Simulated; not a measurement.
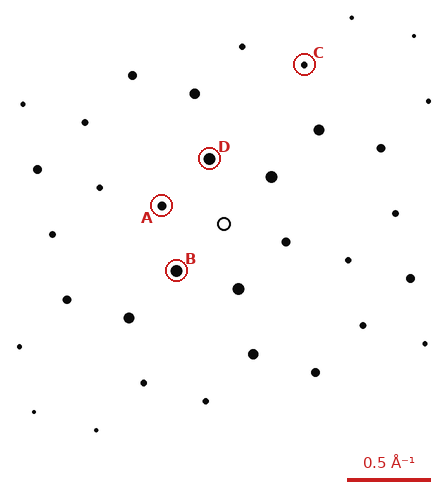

Simulated selected-area electron diffraction pattern (80 kV, kinematic approximation, thin crystal, B = 1 Å² for all atoms). The zone axis points towards the electron source and the pattern is seen from the source side.

Ta, space group P6_3/mmc (No. 194), a = 2.96 Å, c = 10.08 Å (hexagonal axes). Structure: coordinates from a relaxation with the program, DFT, RPBE, plane waves (420 eV) with PAW, scalar-relativistic; the starting structure was generated, so it need not be a known form of this composition.

Spot A is indexed 0 -1 0 and spot B 1 -1 -1.

What are the indices of the remaining marked spots?

Answer. C = A − 3B = -3 2 3 (d = 0.931 Å). D = A − B = -1 0 1 (d = 2.484 Å).

Find the zone axis.

Answer. The cross product of A and B is parallel to [101]; every spot obeys hu + kv + lw = 0.

What are the spacings of A and B and the angle between them?

Answer. d(A) = 2.564 Å, d(B) = 2.484 Å, and the angle is 61.0°.

Cost: the RPBE relaxation behind this (4 atoms in its input) took 19 s of wall time on 2 threads (processor not recorded). The program was a development build.
